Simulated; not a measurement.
RbTbSe$_{2}$ (R-3m, No. 166): a calculation's starting geometry.

```
CELL_PARAMETERS angstrom
4.19579 0.00000 0.00000
-2.09790 3.63366 0.00000
0.00000 0.00000 23.51491
ATOMIC_POSITIONS crystal
Rb 0.66667 0.33333 0.83333
Tb 0.00000 0.00000 0.00000
Se 0.33333 0.66667 0.93435
Se 0.00000 0.00000 0.73231
Rb 0.33333 0.66667 0.16667
Tb 0.66667 0.33333 0.33333
Se 0.00000 0.00000 0.26769
Se 0.66667 0.33333 0.06565
Rb 0.00000 0.00000 0.50000
Tb 0.33333 0.66667 0.66667
Se 0.66667 0.33333 0.60102
Se 0.33333 0.66667 0.39898
```

Question: What will a dark-field STEM-like image along [310] show? The image is simulated as a sum over atoms of Z^1.7, blurred by a 0.84 Å probe (no channelling). The probe carries 25 % of its weight in a tail 2.5 times as wide. The display is stretched by a gamma of 0.65; percentages refer to the linear signal. Shot noise was added.

Answer: The columns repeat on an oblique net of 1.37 × 7.85 Å with an angle of 93° (plane group p2). The brightest columns hold 1 Tb per repeat; in falling brightness follow 1 Rb (about 35 %), 1 Se (about 35 %). Brightness is counted from the darkest point of the image. The shortest distance between visible columns is 1.37 Å in projection. Along the beam the structure repeats every 11.10 Å (by the cell; the image doesn't show it).

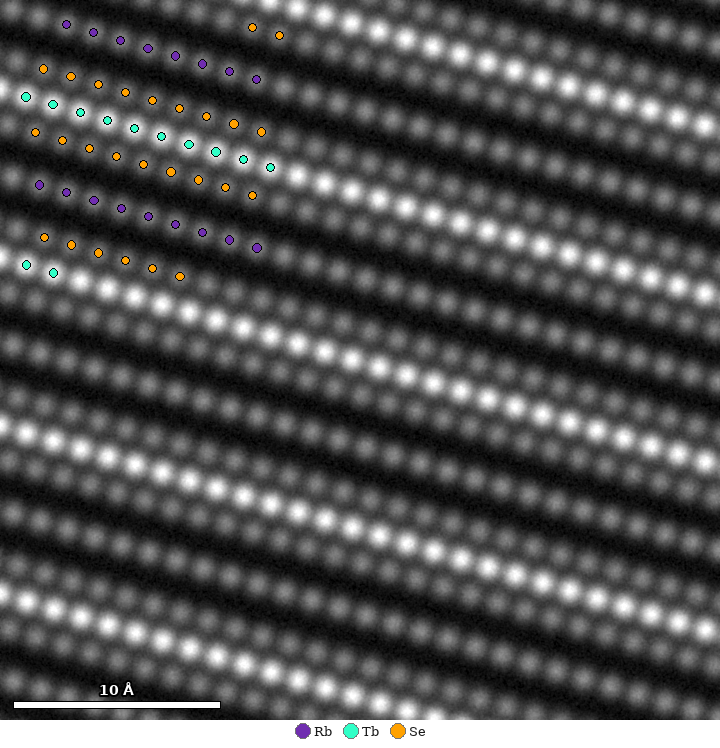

The simulated image, with the columns of the model marked in one corner.

Timing: the calculation behind this (4 atoms in its input, 3 SCF iterations) took 75 s of wall time on 4 threads (processor not recorded). The program was a development build.
